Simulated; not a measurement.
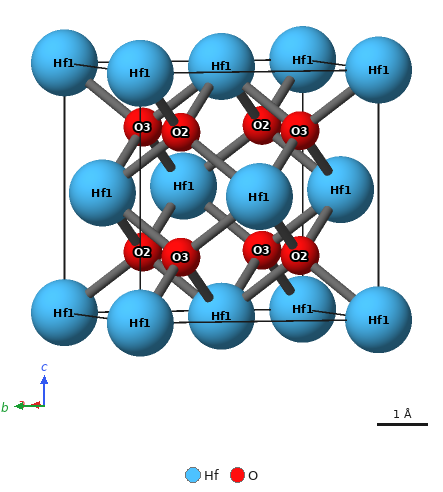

Fig. 1: The structure (ball-and-stick view of the cell 4 times as large as that of the calculation, set on its symmetry axes, seen at an oblique angle; atoms are numbered from 1 in the order of the input). Near neighbours in the crystal (not all of them lie inside the picture): Hf has 8 O at 2.19 Å; O has 4 Hf at 2.19 Å.

# Run report: HfO2, single-point calculation

System: HfO2 (3 atoms in the cell).
Method: DFT, PBE, plane waves, PAW, no spin polarisation.

The structure was built on a prototype by a generator. The geometry comes from this level: PBE. It belongs to a series of runs on one base structure; here: volume -3%. Figures and captions count atoms from 1; the log counts them from 0 in places.

Log:
```
scf.n_extra_bands = 4 over 19 filled bands (N_el = 38.0): the run solves 23 bands
Engine: dft, aarch64-unknown-linux-gnu
Pseudopotentials: kind: paw
Pseudopotential: Hf, paw, valence charge 26, recommended cutoff 420 eV (normal), Hf.paw
Pseudopotential: O, paw, valence charge 6, recommended cutoff 420 eV (normal), O.paw
Functional definition: PBE
  parameter kappa = 0.804
  parameter beta = 0.06672455060314922
  exchange = pbe_x(kappa = kappa, mu = beta*pi^2/3)
  correlation = pbe_c(beta = beta)
Crystal: 3 atoms, lattice volume = 32.123 Å³
Basis set: ecut = 420 eV, 609 PW (Γ), exchange–correlation on 48×48×48 points (8 copies of the dense FFT grid, shifted against one another)
Bands: 23, of which v1, the nominal top of the filled ones, is band 19 counted from 1 (18 counted from 0)
Symmetry: 48 space group operations
Space group: Fm-3m (ITA 225), of the structure as read, at distance tolerance 3.2e-5 Å
k-points: 29 of 512
Non-local potential: Hf, projectors of the file, l = 0: 3, l = 1: 2, l = 2: 2, l = 3: 3
Non-local potential: O, projectors of the file, l = 0: 2, l = 1: 2, l = 2: 1
PAW form: soft (Blöchl's): semilocal exchange-correlation on the pseudo side does not see the compensation charge
PAW one-centre angular grid: Hf, 590 points (default); XC on 64 Gauss nodes
PAW one-centre angular grid: O, 110 points (default); XC on 64 Gauss nodes
Initial density: superposition of atomic densities (neutral atoms: chi_scale 0, normalization atom), corrected by the library's trained network
Initial wavefunctions: pseudopotential atomic-orbital guess
Functional: x = pbe(κ = 0.804, μ = 0.2195149727645171), c = pbe(β = 0.06672455060314922)
SCF iter   1: F=—  HF=-16861.385054 eV  |F-HF|=—  |Δ(HF+E_count)|=         —  Δρ=2.48e-3  dr2=1.38e-3  ethr=1.77e-3  ⟨swp⟩=4.0  Hψ=2194  notcnv=0  defer=56
preconditioner: auto → none  [insulator: Δε(μ)=3.838 eV  Ē_g=18.348 eV  n_scr=14 (ndim 8)  ℏωp=39.3 eV  f_vac=0.061  ε∞_Penn≈5.6]
SCF iter   2: F=—  HF=-16861.386020 eV  |F-HF|=—  |Δ(HF+E_count)|=   9.65e-4  Δρ=1.82e-3  dr2=7.02e-4  ethr=3.62e-6  ⟨swp⟩=2.1  Hψ=1404  notcnv=0  defer=58
SCF iter   3: F=—  HF=-16861.385978 eV  |F-HF|=—  |Δ(HF+E_count)|=   4.18e-5  Δρ=7.34e-4  dr2=6.94e-5  ethr=1.85e-6  ⟨swp⟩=2.0  Hψ=1084  notcnv=0  defer=58
SCF iter   4: F=—  HF=-16861.386088 eV  |F-HF|=—  |Δ(HF+E_count)|=   1.10e-4  Δρ=9.20e-5  dr2=1.85e-6  ethr=1.83e-7  ⟨swp⟩=2.0  Hψ=1235  notcnv=0  defer=56
SCF iter   5: F=—  HF=-16861.386087 eV  |F-HF|=—  |Δ(HF+E_count)|=   3.12e-7  Δρ=5.29e-5  dr2=5.65e-7  ethr=4.88e-9  ⟨swp⟩=2.1  Hψ=1198  notcnv=0  defer=57
SCF iter   6: F=—  HF=-16861.386087 eV  |F-HF|=—  |Δ(HF+E_count)|=   7.60e-8  Δρ=2.65e-5  dr2=1.09e-7  ethr=1.49e-9  ⟨swp⟩=2.3  Hψ=861  notcnv=0  defer=57
SCF iter   7: F=-16861.386087 eV  HF=-16861.386087 eV  |F-HF|=1.34e-8  |Δ(HF+E_count)|=   3.17e-8  Δρ=9.33e-6  dr2=2.14e-8  ethr=2.63e-10  ⟨swp⟩=7.2  Hψ=3068  notcnv=0
SCF 1 converged in 7 iterations: F = -16861.386087 eV  dr2 = 2.14e-8
  greatest PAW one-centre occupation: 0.999 electrons in one spin orbital (limit 2), on the Hf atom at site 0 (counted from 0), in its partial waves of l = 3
SCF converged after 7 iterations
Free energy (F): -16861.386087 eV
Harris-Foulkes:  -16861.386087 eV  (|F-HF|=1.34e-8)
Internal energy: -16861.386087 eV  (E = F + TS)
E sigma→0 (E₀):  -16861.386087 eV
Fermi energy:    16.349949 eV
--- Per-component energies (eV) ---
  E_band       = 65.524381
  E_kinetic    = 773.660858
  E_local      = -5694.855639  (includes V_loc(G=0)·N_el)
  E_nonlocal   = -1147.030786
  E_hartree    = 2617.405306
  E_xc         = -448.360015
  E_vxc        = -455.645578  (∫ρ·V_xc dr)
  E_paw        = -7243.085538  (= ΣΔE_a)
  E_vpaw       = 1354.590010  (= ΣTr[D̂ρ^β])
  E_aug_tail   = 0.004992  (compensation charges beyond the density's cutoff)
  E_ewald      = -5719.125266
  E_smearing   = -0.000000  (= −TS)
  E_closure    = 0.000000  (closes the sum)
  Σ components = -16861.386087   (vs F -16861.386087, Δ=0.00e0)
--- Forces (eV/Å), atoms counted from 1 ---
  atom   1  Hf    -0.00000000     0.00000000    -0.00000000
  atom   2  O      0.00000000    -0.00000000     0.00000000
  atom   3  O      0.00000000     0.00000000    -0.00000000
  max |Σ_I F_I| component: 1.16e-18 eV/Å
--- Stress (GPa, compression-positive) ---
        7.980374       0.000000       0.000000
       -0.000000       7.980374      -0.000000
        0.000000       0.000000       7.980374
  P = ⅓ Tr σ = 7.9804 GPa (79.804 kbar)
--- Band table (eV; the first three rows and the last of 29) ---
  k-point 0: bands = ["-44.6177", "-13.1632", "-13.1632", "-13.1632", "-2.5171", "0.4013", "5.4996", "5.4996", "5.4996", "5.5697", "5.5697", "5.5697", "5.7844", "10.8646", "10.8646", "10.8646", "15.7258", "15.7258", "15.7258", "20.2631", "20.2631", "22.2435", "26.9587"]
  k-point 1: bands = ["-44.6154", "-13.2376", "-13.1712", "-13.1712", "-2.3030", "0.2542", "5.5031", "5.5031", "5.5037", "5.5635", "5.5635", "5.5699", "5.7348", "11.0219", "11.0219", "11.3099", "15.2642", "15.4328", "15.4328", "20.5594", "20.5594", "22.8509", "26.2409"]
  k-point 2: bands = ["-44.6100", "-13.4097", "-13.1904", "-13.1904", "-1.8003", "-0.0428", "5.5099", "5.5099", "5.5167", "5.5516", "5.5516", "5.5703", "5.6487", "11.4052", "11.4052", "12.3263", "14.3430", "14.9041", "14.9041", "21.0023", "21.0023", "23.4686", "25.7167"]
  k-point 28: bands = ["-44.5972", "-13.4853", "-13.4853", "-13.2997", "-0.5262", "-0.5262", "5.5256", "5.5273", "5.5320", "5.5354", "5.5354", "5.5604", "5.5604", "10.9771", "11.1754", "13.7269", "13.7269", "14.8832", "16.1378", "21.2174", "21.5754", "23.5567", "23.5567"]
```

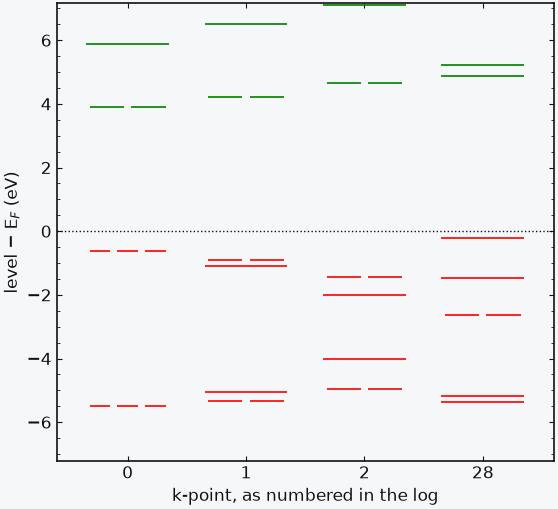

Fig. 2: Kohn–Sham levels near the Fermi level (dotted) at the few k-points that the log prints; levels within 0.02 eV of each other stand side by side. Among these points the highest filled and lowest empty levels are 4.13 eV apart; the gap on the full mesh, 3.82 eV, has an edge at a point that isn't printed.

The run was set up as follows.

Input file:
```yaml
crystal:
  lattice:
    - [0.0, 2.5230587524, 2.5230587524]
    - [2.5230587524, 0.0, 2.5230587524]
    - [2.5230587524, 2.5230587524, 0.0]
  atoms:
    - { symbol: Hf, position: [0.0, 0.0, 0.0] }
    - { symbol: O, position: [0.25, 0.25, 0.25] }
    - { symbol: O, position: [0.75, 0.75, 0.75] }
kpoints:
  mp_grid: { grid: [8, 8, 8] }
hamiltonian:
  xc: pbe
scf:
  occupations: { method: fixed }
  n_extra_bands: 4
output:
  forces: true
  stress: true
  eigenvalues: true
```

Launched with:
```bash
dft run input.yaml --threads 2 --pin off --max-ram 3686MiB --backend cpu --events-out ev --progress --plain --runs-dir out
```

Key numbers:

- outcome: converged
- space group (tolerance 0.01 Å): Fm-3m (225)
- electrons treated: 38
- free energy: −16861.3861 eV
- Fermi energy: 16.350 eV
- gap on the k-point mesh: 3.82 eV
- pressure: 7.98 GPa
- largest force (length of the vector): under 0.001 eV/Å
- hardware: 2 threads of Arm Neoverse V2, 24 GiB of memory available, shared host
- wall time: 0.62 s (CPU time 1.1 s)
- peak memory: 0.28 GiB

Spin–orbit coupling is left out, which matters for Hf. The cell is under a pressure of 8.0 GPa at this level, so it is not at its volume of zero pressure.
